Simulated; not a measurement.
System: Se, space group R-3 (No. 148), 6 atoms in the cell, a structure borrowed from another compound, cell charge −2 e.

```cif
data_structure
_symmetry_space_group_name_H-M 'P 1'
_symmetry_Int_Tables_number 1
_cell_length_a 6.7532
_cell_length_b 6.7532
_cell_length_c 6.7532
_cell_angle_alpha 115.262
_cell_angle_beta 115.262
_cell_angle_gamma 115.262
_cell_volume 168.18
loop_
_atom_site_label
_atom_site_type_symbol
_atom_site_fract_x
_atom_site_fract_y
_atom_site_fract_z
_atom_site_occupancy
Se1 Se 0.58450 0.35100 0.24650 1
Se2 Se 0.24650 0.58450 0.35100 1
Se3 Se 0.35100 0.24650 0.58450 1
Se4 Se 0.41550 0.64900 0.75350 1
Se5 Se 0.75350 0.41550 0.64900 1
Se6 Se 0.64900 0.75350 0.41550 1
```

DFT with r2SCAN, PAW plane waves, no spin polarisation, 7×7×7 k mesh, 500 eV cutoff.

What will the band structure look like? The path is Γ–L–T–P0–P2–Γ–F.

A metal: 2 bands cross the Fermi level along this path. The last band that the electron count would fill rises to 0.42 eV above the Fermi level between T and P0, leaving holes there, and the next band dips to 0.35 eV below it at T, holding electrons: an overlap of 0.77 eV. At L the nearest levels lie 2.64 eV below and 0.09 eV above the Fermi level.

The structure was built from a prototype or by substitution, so it need not be a known phase. The atoms aren't at rest in this cell (largest force 5.1 eV/Å), so the relaxed material can differ. The cell carries a charge of -2 e on a uniform background.

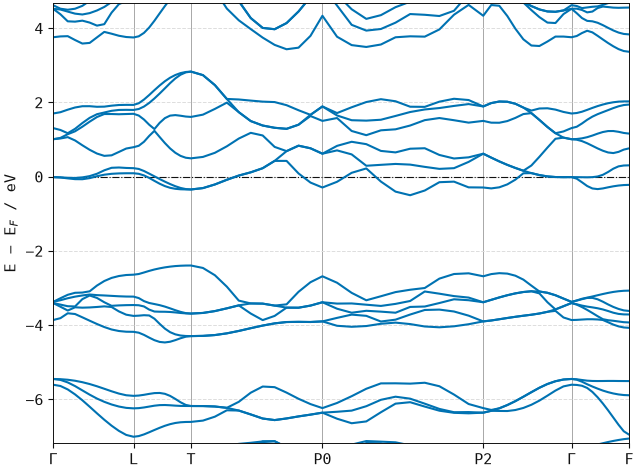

Band structure. Energies are counted from the Fermi level. The path runs straight from each named point to the next.

Cost: a run of the calculation behind this (6 atoms in its input) took 3.1 min of wall time on one thread of Arm Neoverse V2. Launch command: `dft run input.yaml --threads 1 --pin off --max-ram 2560MiB --backend cpu --events-out ev --progress --plain --runs-dir out`. The host was shared, and the program was a development build.
